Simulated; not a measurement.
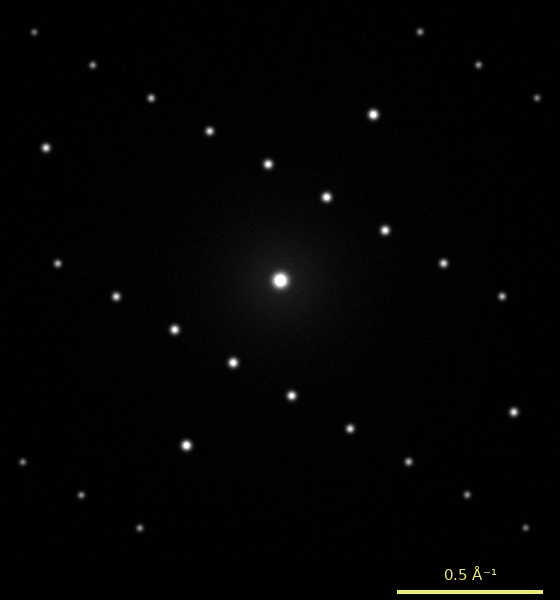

Kinematic zone-axis pattern, calculated for 120 keV electrons with B = 0.8 Å².

It belongs to Hg, space group Pm-3n (No. 223), a = 6.077 Å. Structure: coordinates from a relaxation with DFT, r2SCAN, plane waves (500 eV) with PAW, scalar-relativistic; the starting structure was generated, so it need not be a known form of this composition.

```
Hg
1.0
     6.07661    0.00000    0.00000
     0.00000    6.07661    0.00000
     0.00000    0.00000    6.07661
Hg
8
Direct
  0.00000 0.00000 0.00000
  0.50000 0.50000 0.50000
  0.25000 0.00000 0.50000
  0.75000 0.00000 0.50000
  0.50000 0.25000 0.00000
  0.50000 0.75000 0.00000
  0.00000 0.50000 0.25000
  0.00000 0.50000 0.75000
```

> Which low-index zone axis gives this pattern?

The spots form a rectangular net whose two shortest vectors correspond to d = 4.30 Å and 3.04 Å, 90.0° apart. They index as 1 -1 0 (itself too weak to see) and 0 0 2, so the zone axis is ±[110] (or an equivalent direction of <110>).

> Which reflections of this zone are missing, and why?

A glide plane extinguishes reflections such as 1 -1 -1, 1 -1 1, 2 -2 -1; a screw axis and a glide plane both extinguish reflections such as 0 0 1, 0 0 3, 0 0 5; reflections such as 1 -1 0, 2 -2 0, 1 -1 -4 are allowed by the space group alone, but for these atoms absent or too weak to see.

> List the strongest reflections.

Strongest reflections with d > 1.11 Å, one of each family (|F|² from tabulated Gaussian fits of the electron scattering factors, times a small damping for the curvature of the Ewald sphere):

| hkl | d (Å) | I (strongest = 100) |
| --- | --- | --- |
| 0 0 4 | 1.519 | 100 |
| 0 0 2 | 3.038 | 77 |
| 1 -1 2 | 2.481 | 60 |
| 2 -2 2 | 1.754 | 34 |
| 3 -3 2 | 1.296 | 17 |

Timing: the r2SCAN relaxation behind this (8 atoms in its input) needed 1.8 min of wall time on 2 threads (processor not recorded). The program was a development build.
